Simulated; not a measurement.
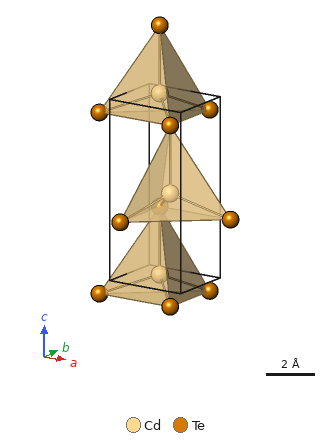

Figure 1. The input geometry (polyhedral view of the cell of the calculation, seen slightly off an axis; polyhedra are completed across the faces of the cell).

## Band-structure calculation of CdTe

- system: CdTe (P6₃mc, 4 atoms in the cell)
- method: DFT, PBE, plane waves, PAW, no spin polarisation

The structure was built on a prototype by a generator. The geometry comes from this level: r2SCAN (a point of a series of strains). It belongs to a series of runs on one base structure; here: hydrostatic strain +2.0%.

## Input file
```yaml
crystal:
  lattice:
    - [4.72586375, 0.0, 0.0]
    - [-2.362931875, 4.0927180623, 0.0]
    - [0.0, 0.0, 7.7467211385]
  atoms:
    - { symbol: Cd, position: [0.3333333333, 0.6666666667, 0.0001173387] }
    - { symbol: Cd, position: [0.6666666667, 0.3333333333, 0.5001173387] }
    - { symbol: Te, position: [0.3333333333, 0.6666666667, 0.3748826613] }
    - { symbol: Te, position: [0.6666666667, 0.3333333333, 0.8748826613] }
kpoints:
  mp_grid: { grid: [6, 6, 4] }
  band_path:
    path:
      - [0.0, 0.0, 0.0]
      - [0.5, 0.0, 0.0]
      - [0.3333333333, 0.3333333333, 0.0]
      - [0.0, 0.0, 0.5]
      - [0.5, 0.0, 0.5]
      - [0.3333333333, 0.3333333333, 0.5]
    npoints: 1
hamiltonian:
  xc: pbe
scf:
  occupations: { method: fermi_dirac, width: 0.02 }
  n_extra_bands: 5
output:
  forces: true
  stress: true
  eigenvalues: true
  write_density: true
  write_potential: true
  elf: true
  volumetric_format: npy
```

Run on 4 threads of Arm Neoverse V1, 24 GiB of memory available, shared host.

Launch command:
```bash
dft run input.yaml --threads 4 --pin off --max-ram 3686MiB --backend cpu --events-out ev --progress --plain --runs-dir out
```

## Log
```
scf.n_extra_bands = 5 over 36 filled bands (N_el = 72.0): the run solves 41 bands
Engine: dft, aarch64-unknown-linux-gnu
Pseudopotentials: kind: paw
Pseudopotential: Cd, paw, valence charge 20, recommended cutoff 420 eV (normal), Cd.paw
Pseudopotential: Te, paw, valence charge 16, recommended cutoff 420 eV (normal), Te.paw
Functional definition: PBE
  parameter kappa = 0.804
  parameter beta = 0.06672455060314922
  exchange = pbe_x(kappa = kappa, mu = beta*pi^2/3)
  correlation = pbe_c(beta = beta)
Crystal: 4 atoms, lattice volume = 149.834 Å³
Basis set: ecut = 420 eV, 2875 PW (Γ), exchange–correlation on 64×64×108 points (8 copies of the dense FFT grid, shifted against one another)
Bands: 41, of which v1, the nominal top of the filled ones, is band 36 counted from 1 (35 counted from 0)
Symmetry: 12 space group operations
Space group: P63mc (ITA 186), of the structure as read, at distance tolerance 5.3e-5 Å
k-points: 21 of 144 (time reversal used)
Non-local potential: Cd, projectors of the file, l = 0: 3, l = 1: 2, l = 2: 2, l = 3: 1
Non-local potential: Te, projectors of the file, l = 0: 2, l = 1: 2, l = 2: 2, l = 3: 2
PAW form: soft (Blöchl's): semilocal exchange-correlation on the pseudo side does not see the compensation charge
PAW one-centre angular grid: Cd, 590 points (default); XC on 64 Gauss nodes
PAW one-centre angular grid: Te, 590 points (default); XC on 64 Gauss nodes
Initial density: superposition of atomic densities (neutral atoms: chi_scale 0, normalization atom), corrected by the library's trained network
Initial wavefunctions: pseudopotential atomic-orbital guess
Functional: x = pbe(κ = 0.804, μ = 0.2195149727645171), c = pbe(β = 0.06672455060314922)
SCF iter   1: F=—  HF=-30470.643174 eV  |F-HF|=—  |Δ(HF+E_count)|=         —  Δρ=1.30e-3  dr2=6.50e-3  ethr=1.77e-3  ⟨swp⟩=7.6  Hψ=3316  notcnv=0
preconditioner: auto → Resta (q_TF=auto, 2.415 Å⁻¹)  ε∞=4.3  [insulator: Δε(μ)=0.492 eV  Ē_g=10.090 eV  σ=0.020 eV  W_gap=1.00  n_scr=34 (ndim 8)  ℏωp=18.2 eV  f_vac=0.213  D(μ)=0.00/eV (n_scr^D=0)  ε∞_Penn≈4.3]
SCF iter   2: F=—  HF=-30470.642678 eV  |F-HF|=—  |Δ(HF+E_count)|=   4.96e-4  Δρ=7.55e-4  dr2=1.96e-3  ethr=9.02e-6  ⟨swp⟩=2.0  Hψ=1492  notcnv=0  defer=20
SCF iter   3: F=—  HF=-30470.642533 eV  |F-HF|=—  |Δ(HF+E_count)|=   1.46e-4  Δρ=3.38e-4  dr2=1.25e-4  ethr=2.73e-6  ⟨swp⟩=2.1  Hψ=1306  notcnv=0  defer=20
SCF iter   4: F=—  HF=-30470.642528 eV  |F-HF|=—  |Δ(HF+E_count)|=   4.41e-6  Δρ=9.92e-5  dr2=2.64e-5  ethr=1.73e-7  ⟨swp⟩=2.0  Hψ=1482  notcnv=0  defer=20
SCF iter   5: F=—  HF=-30470.642586 eV  |F-HF|=—  |Δ(HF+E_count)|=   5.80e-5  Δρ=3.76e-5  dr2=4.72e-6  ethr=3.66e-8  ⟨swp⟩=2.2  Hψ=1260  notcnv=0  defer=20
SCF iter   6: F=—  HF=-30470.642593 eV  |F-HF|=—  |Δ(HF+E_count)|=   6.07e-6  Δρ=1.11e-5  dr2=3.33e-7  ethr=6.56e-9  ⟨swp⟩=2.0  Hψ=1219  notcnv=0  defer=20
SCF iter   7: F=-30470.642593 eV  HF=-30470.642593 eV  |F-HF|=3.43e-8  |Δ(HF+E_count)|=   6.21e-7  Δρ=4.78e-6  dr2=4.09e-8  ethr=1.39e-10  ⟨swp⟩=14.8  Hψ=6099  notcnv=0
SCF 1 converged in 7 iterations: F = -30470.642593 eV  dr2 = 4.09e-8
  greatest PAW one-centre occupation: 1.000 electrons in one spin orbital (limit 2), on the Cd atom at site 1 (counted from 0), in its partial waves of l = 0
NSCF: frozen V_eff on 6 k-points
SCF converged after 7 iterations
Free energy (F): -30470.642593 eV
Harris-Foulkes:  -30470.642593 eV  (|F-HF|=3.43e-8)
Internal energy: -30470.642593 eV  (E = F + TS)
E sigma→0 (E₀):  -30470.642593 eV
Entropy (-TS):   -0.000000 eV (-0.000 meV/atom)
Fermi energy:    6.458909 eV
--- Per-component energies (eV) ---
  E_band       = -1655.782618
  E_kinetic    = 1368.011910
  E_local      = -11274.793663  (includes V_loc(G=0)·N_el)
  E_nonlocal   = -553.392391
  E_hartree    = 5647.824756
  E_xc         = -600.211102
  E_vxc        = -648.994634  (∫ρ·V_xc dr)
  E_paw        = -17492.324683  (= ΣΔE_a)
  E_vpaw       = -1842.270565  (= ΣTr[D̂ρ^β])
  E_aug_tail   = -0.000345  (compensation charges beyond the density's cutoff)
  E_ewald      = -7565.757075
  E_smearing   = -0.000000  (= −TS)
  E_closure    = 0.000000  (closes the sum)
  Σ components = -30470.642593   (vs F -30470.642593, Δ=0.00e0)
--- Forces (eV/Å), atoms counted from 1 ---
  atom   1  Cd     0.00000000     0.00000000     0.00186780
  atom   2  Cd    -0.00000000    -0.00000000     0.00186780
  atom   3  Te     0.00000000     0.00000000    -0.00187296
  atom   4  Te     0.00000000    -0.00000000    -0.00187296
  max |Σ_I F_I| component: 1.03e-5 eV/Å
--- Stress (GPa, compression-positive) ---
       -1.028093       0.000000       0.000000
        0.000000      -1.028093      -0.000000
        0.000000      -0.000000      -1.063506
  P = ⅓ Tr σ = -1.0399 GPa (-10.399 kbar)
--- Band table (eV; the first three rows and the last of 21) ---
  k-point 0: bands = ["-95.7473", "-95.7473", "-56.8095", "-56.8095", "-56.8095", "-56.8095", "-56.8095", "-56.8095", "-29.6483", "-29.6483", "-29.6466", "-29.6466", "-29.6465", "-29.6465", "-29.6419", "-29.6419", "-29.6417", "-29.6417", "-4.4963", "-4.1818", "-1.8191", "-1.8158", "-1.8158", "-1.7806", "-1.7806", "-1.6381", "-1.6381", "-1.6139", "-1.6139", "-1.3442", "2.2713", "5.5295", "5.5295", "6.1362", "6.1920", "6.1920", "6.7111", "7.7603", "10.7904", "10.7904", "10.9950"]
  k-point 1: bands = ["-95.7473", "-95.7473", "-56.8096", "-56.8095", "-56.8095", "-56.8095", "-56.8095", "-56.8095", "-29.6483", "-29.6483", "-29.6466", "-29.6466", "-29.6465", "-29.6465", "-29.6419", "-29.6419", "-29.6417", "-29.6417", "-4.4487", "-4.2255", "-1.8115", "-1.8115", "-1.7867", "-1.7867", "-1.7816", "-1.6338", "-1.6338", "-1.6167", "-1.6167", "-1.4602", "2.6764", "4.9846", "5.6169", "5.6169", "6.0836", "6.0836", "7.6784", "7.8689", "10.7636", "10.8973", "10.8973"]
  k-point 2: bands = ["-95.7473", "-95.7473", "-56.8095", "-56.8095", "-56.8095", "-56.8095", "-56.8095", "-56.8095", "-29.6483", "-29.6483", "-29.6465", "-29.6465", "-29.6465", "-29.6465", "-29.6418", "-29.6418", "-29.6418", "-29.6418", "-4.3351", "-4.3351", "-1.8000", "-1.8000", "-1.8000", "-1.8000", "-1.6571", "-1.6571", "-1.6246", "-1.6246", "-1.6246", "-1.6246", "3.6846", "3.6846", "5.8399", "5.8399", "5.8399", "5.8399", "8.0609", "8.0609", "11.2082", "11.2082", "11.2082"]
  k-point 20: bands = ["-95.7473", "-95.7473", "-56.8096", "-56.8096", "-56.8096", "-56.8096", "-56.8095", "-56.8095", "-29.6481", "-29.6481", "-29.6466", "-29.6466", "-29.6465", "-29.6465", "-29.6417", "-29.6417", "-29.6417", "-29.6417", "-4.1054", "-4.1054", "-1.7414", "-1.7414", "-1.7389", "-1.7389", "-1.6369", "-1.6369", "-1.6349", "-1.6349", "-1.2292", "-1.2292", "2.3622", "2.3622", "4.1040", "4.1040", "5.2168", "5.2168", "8.9999", "8.9999", "11.2822", "11.2822", "11.6150"]
```

## File bands.tsv
```
# k_distance	band_0	band_1	band_2	band_3	band_4	band_5	band_6	band_7	band_8	band_9	band_10	band_11	band_12	band_13	band_14	band_15	band_16	band_17	band_18	band_19	band_20	band_21	band_22	band_23	band_24	band_25	band_26	band_27	band_28	band_29	band_30	band_31	band_32	band_33	band_34	band_35	band_36	band_37	band_38	band_39	band_40
# fermi_ev = 6.458909
# lock_threshold_ev = 1e-6
# [0, 0, 0] at k_distance = 0.000000
# [0.5, 0, 0] at k_distance = 0.767605
# [0.3333333333, 0.3333333333, 0] at k_distance = 1.210783
# [0, 0, 0.5] at k_distance = 2.185506
# [0.5, 0, 0.5] at k_distance = 2.953111
# [0.3333333333, 0.3333333333, 0.5] at k_distance = 3.396289
# levels_relative_to = fermi_ev
# free_energy_ev = -30470.642593
# largest_residual_norms_ev = 4.287e-4 4.870e-4 3.379e-4 3.508e-4 3.377e-4 3.596e-4 3.275e-4 3.798e-4 3.917e-4 4.066e-4 3.731e-4 4.193e-4 3.853e-4 4.252e-4 3.519e-4 4.431e-4 3.799e-4 4.127e-4 8.086e-4 9.471e-4 8.156e-4 1.047e-3 1.039e-3 1.099e-3 1.024e-3 9.536e-4 1.042e-3 7.906e-4 8.037e-4 1.002e-3 1.133e-3 8.986e-4 8.767e-4 6.035e-4 8.403e-4 9.494e-4 9.929e-4 7.408e-4 1.405e-3 2.224e-3 2.577e-3
0.000000	-102.206212	-102.206209	-63.268458	-63.268438	-63.268438	-63.268433	-63.268433	-63.268409	-36.107239	-36.107198	-36.105485	-36.105485	-36.105419	-36.105419	-36.100794	-36.100794	-36.100627	-36.100627	-10.955197	-10.640711	-8.278038	-8.274726	-8.274726	-8.239523	-8.239523	-8.096976	-8.096976	-8.072785	-8.072785	-7.803139	-4.187576	-0.929432	-0.929432	-0.322741	-0.266866	-0.266866	0.252218	1.301406	4.331516	4.331516	4.536105
0.767605	-102.206211	-102.206209	-63.268488	-63.268467	-63.268448	-63.268444	-63.268443	-63.268438	-36.107090	-36.107054	-36.105633	-36.105559	-36.105389	-36.105280	-36.100765	-36.100699	-36.100599	-36.100440	-10.642952	-10.546097	-8.231609	-8.229392	-8.168894	-8.159068	-8.131046	-8.107731	-8.080365	-8.060415	-7.819128	-7.677821	-4.171069	-3.675035	-2.565612	-1.831304	-1.445246	-0.923307	2.231061	2.251221	3.887496	4.953611	5.059721
1.210783	-102.206209	-102.206209	-63.268464	-63.268464	-63.268464	-63.268456	-63.268443	-63.268443	-36.107044	-36.107044	-36.105510	-36.105510	-36.105490	-36.105366	-36.100711	-36.100603	-36.100603	-36.100541	-10.570899	-10.570899	-8.239029	-8.186769	-8.186769	-8.165705	-8.099996	-8.099996	-8.099239	-8.075423	-7.690741	-7.690741	-3.855929	-3.855929	-2.824827	-1.907443	-1.907443	-1.752239	3.313599	3.555034	3.555034	5.968446	5.968446
2.185506	-102.206211	-102.206211	-63.268452	-63.268452	-63.268440	-63.268440	-63.268440	-63.268440	-36.107233	-36.107233	-36.105458	-36.105458	-36.105458	-36.105458	-36.100716	-36.100716	-36.100716	-36.100716	-10.794035	-10.794035	-8.258874	-8.258874	-8.258874	-8.258874	-8.116019	-8.116019	-8.083462	-8.083462	-8.083462	-8.083462	-2.774344	-2.774344	-0.619006	-0.619006	-0.619006	-0.619006	1.602041	1.602041	4.749298	4.749298	4.749298
2.953111	-102.206210	-102.206210	-63.268483	-63.268483	-63.268447	-63.268447	-63.268438	-63.268438	-36.107087	-36.107087	-36.105585	-36.105585	-36.105332	-36.105332	-36.100735	-36.100735	-36.100520	-36.100520	-10.588032	-10.588032	-8.211974	-8.211974	-8.197714	-8.197714	-8.109474	-8.109474	-8.072835	-8.072835	-7.758123	-7.758123	-4.146222	-4.146222	-1.472979	-1.472979	-1.421432	-1.421432	1.966481	1.966481	3.634401	3.634401	6.321282
3.396289	-102.206210	-102.206210	-63.268476	-63.268476	-63.268466	-63.268466	-63.268439	-63.268439	-36.107058	-36.107058	-36.105500	-36.105500	-36.105430	-36.105430	-36.100633	-36.100633	-36.100608	-36.100608	-10.564335	-10.564335	-8.200349	-8.200349	-8.197767	-8.197767	-8.095784	-8.095784	-8.093782	-8.093782	-7.688142	-7.688142	-4.096679	-4.096679	-2.354919	-2.354919	-1.242097	-1.242097	2.540965	2.540965	4.823270	4.823270	5.156134
```

## File rho_z.tsv
```
# z_ang	rho[e/angstrom^3]
# format = dft-planar-average/11
# lattice	4.725863750	0.000000000	0.000000000
# lattice	-2.362931875	4.092718062	0.000000000
# lattice	0.000000000	0.000000000	7.746721138
# sites	4
# site	48	0.000000000	2.728478708	0.000908990
# site	48	2.362931875	1.364239354	3.874269559
# site	52	0.000000000	2.728478708	2.904111437
# site	52	2.362931875	1.364239354	6.777472006
0.000000	1.169314e0
0.143458	1.058087e0
0.286916	8.229309e-1
0.430373	5.527445e-1
0.573831	3.276785e-1
0.717289	1.820419e-1
0.860747	1.056581e-1
1.004205	7.058663e-2
1.147662	5.549121e-2
1.291120	5.083751e-2
1.434578	5.281033e-2
1.578036	6.028323e-2
1.721494	7.316688e-2
1.864951	9.231251e-2
2.008409	1.183536e-1
2.151867	1.587261e-1
2.295325	2.384444e-1
2.438783	3.777894e-1
2.582240	5.597999e-1
2.725698	7.320084e-1
2.869156	8.357140e-1
3.012614	8.446382e-1
3.156072	7.913031e-1
3.299529	7.556525e-1
3.442987	8.104518e-1
3.586445	9.594634e-1
3.729903	1.118053e0
3.873361	1.169314e0
4.016818	1.058087e0
4.160276	8.229309e-1
4.303734	5.527445e-1
4.447192	3.276785e-1
4.590650	1.820419e-1
4.734107	1.056581e-1
4.877565	7.058663e-2
5.021023	5.549121e-2
5.164481	5.083751e-2
5.307939	5.281033e-2
5.451396	6.028323e-2
5.594854	7.316688e-2
5.738312	9.231251e-2
5.881770	1.183536e-1
6.025228	1.587261e-1
6.168685	2.384444e-1
6.312143	3.777894e-1
6.455601	5.597999e-1
6.599059	7.320084e-1
6.742517	8.357140e-1
6.885974	8.446382e-1
7.029432	7.913031e-1
7.172890	7.556525e-1
7.316348	8.104518e-1
7.459806	9.594634e-1
7.603263	1.118053e0
```

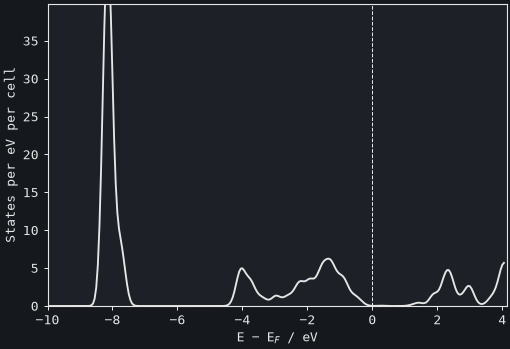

Figure 2. Density of states (the curve is built from the levels of the k mesh with Gaussians 0.3 eV wide, which also blur the band edges), with energies from the Fermi level. Small ripples come from the finite k-point mesh.

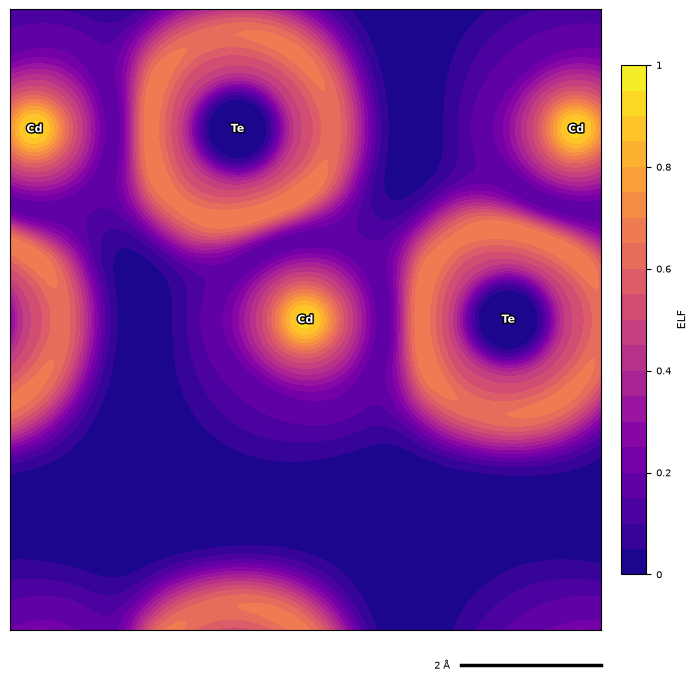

Figure 3. ELF on the (110) plane of the conventional cell. Atoms in the plane: Cd and Te. Cd–Te (2.90 Å): the ELF peaks at about 0.70 in the valence shell of Te, 1.2 Å from its nucleus, and drops to about 0.15 between the two atoms. The strong features right at Cd lie inside the PAW spheres (semicore, d or f shells) and say nothing about bonding. The plotted fields are those of the smooth pseudo-waves, so they aren't physical inside the PAW spheres.

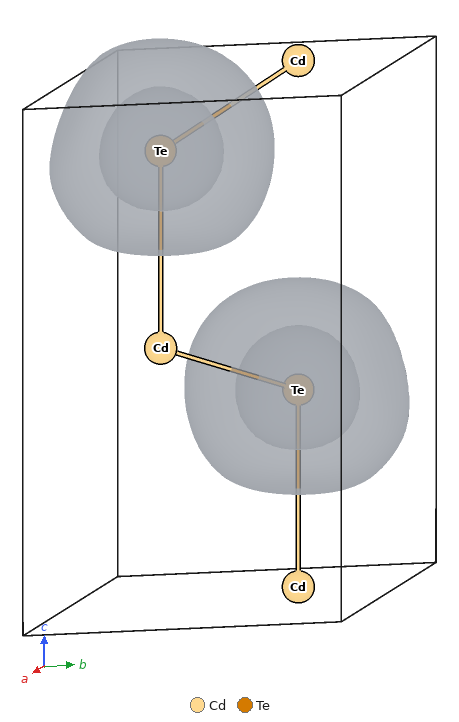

Figure 4. Isosurface of the ELF at 0.5 (grey), seen slightly off an axis. Core shells and regions of very low density are left out. Sticks mark near contacts. The outline is the cell set on symmetry axes. Profiles from the grid: Cd–Te (2.90 Å): the ELF peaks at about 0.70 in the valence shell of Te, 1.2 Å from its nucleus, and drops to about 0.15 between the two atoms.

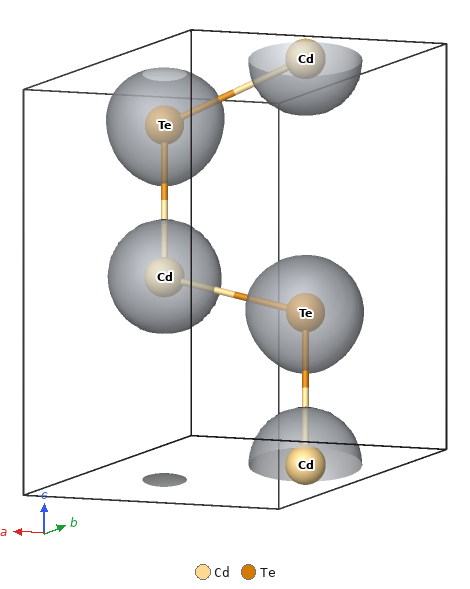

Figure 5. Isosurface of the valence charge density (pseudo) at 0.5 e/Å³ (grey), seen at an oblique angle. Sticks mark near contacts. The outline is the cell set on symmetry axes. At this value the density breaks into separate islands; it holds about 80 % of the electrons treated as valence (semicore included). It is pinched off along the Cd–Te (2.90 Å) contacts. On the grid the lowest density along these lines, outside the cores, is 0.29 e/Å³ (Cd–Te, 2.90 Å).

## Key numbers

| quantity | value |
| --- | --- |
| outcome | converged |
| space group (tolerance 0.01 Å) | P6₃mc (186) |
| electrons treated | 72 |
| free energy | −30470.6426 eV |
| Fermi energy | 6.459 eV |
| band gap | 0.52 eV |
| pressure | −1.04 GPa |
| largest force (length of the vector) | 0.002 eV/Å |
| wall time | 4.3 s (CPU time 16 s) |
| peak memory | 0.47 GiB |
